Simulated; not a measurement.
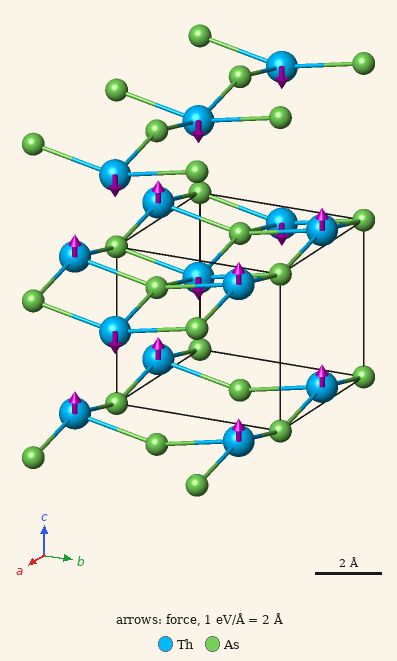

Starting geometry of crystalline ThAs (built on the PbO type) (coarse preliminary run) with the computed forces as purple arrows. Style: ball-and-stick. Shown: the cell of the calculation, repeated 2 × 1 × 2 with one cell outlined, slightly off an axis.

Case: volume 40.255 Å^3/atom.

The calculation used DFT PBE, scalar-relativistic, plane waves, PAW.

Input file:
```yaml
crystal:
  lattice:
    - [5.6266902821, 0.0, 0.0]
    - [0.0, 5.6266902821, 0.0]
    - [0.0, 0.0, 5.0859151189]
  atoms:
    - { symbol: Th, position: [0.5, 0.0, 0.1097211568] }
    - { symbol: Th, position: [0.0, 0.5, 0.8902788432] }
    - { symbol: As, position: [0.0, 0.0, 0.0] }
    - { symbol: As, position: [0.5, 0.5, 0.0] }
basis:
  ecutwfc: 420
  ecutrho_ratio: 4
kpoints:
  mp_grid: { grid: [4, 4, 4] }
hamiltonian:
  xc: pbe
scf:
  occupations: { method: gaussian, width: 0.05 }
output:
  forces: true
  stress: true
  eigenvalues: true
relax:
  f_tol: 0.04
  max_steps: 40
  cell: { stress_tol: 0.4, fix: [volume] }
```

Launched with:
```bash
dft run input.yaml --threads 2 --pin off --max-ram 3072MiB --backend cpu --events-out ev --progress --plain --runs-dir out
```

Is this structure relaxed? If not, where do the atoms go?

It isn't relaxed: the largest force vector, on Th atoms, is 0.36 eV/Å. The atoms end up moving mostly along the starting forces (cosine between the two patterns 1.00). After 3 accepted moves (4 points after the start) the energy has fallen by 20.0 meV per atom. The largest force component goes from 0.36 to 0.005 eV/Å. The pressure goes from −0.07 to −3.09 GPa. The SCF was repeated once at an unchanged geometry on a basis and grid sized afresh for the cell, which shifted the energy by less than 0.05 meV per atom at most. The largest moves relative to the cell, 0.058 Å, are those of Th1 and Th2. Th1 goes along +c. As stays in place. The drawn cell changes at constant volume: a = b 5.627 → 5.724 Å (+1.7 %), c 5.086 → 4.915 Å (−3.4 %). Near-neighbour distances that change, for instance: Th1–As3 2.868 → 2.924 Å. The space group stays P4/nmm (No. 129).

Time and hardware: the PBE fixed-volume relaxation behind this (4 atoms in its input) took 20 s on 2 threads of Arm Neoverse V2, with a peak memory of 0.47 GiB. The host was shared, and the program was a development build.
